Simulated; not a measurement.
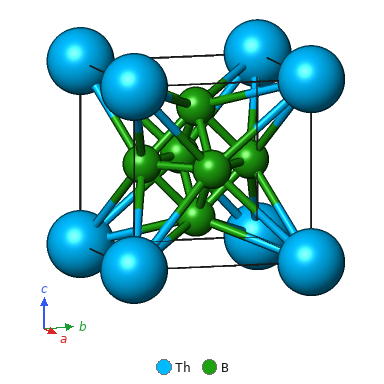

An orthographic ball-and-stick view of the structure, slightly off an axis. The frame is the conventional unit cell; atoms at its boundary are shown with their periodic copies.

**Find the formula by counting the atoms in the cell.**

ThB$_{6}$. The cell holds 1 Th, 6 B, counting shared atoms by their share.

**Name the space group.**

Pm-3m (No. 221), with Th on 1a and B on 6f.

**Which textbook structure type do you recognise?**

CaB₆ type.

**In how many dimensions do the bonds extend?**

The bonds build a three-dimensional framework.

It derives from a structure type known for this compound. Earlier steps of the study may have refined or changed the cell and positions. It was the input of a calculation with the program.

Run time: the PBE single point behind this (7 atoms in its input) took 16 s of wall time on 4 threads of Arm Neoverse V1, with a peak memory of 0.42 GiB. The host was shared, so the time is rough. The program was a development build.
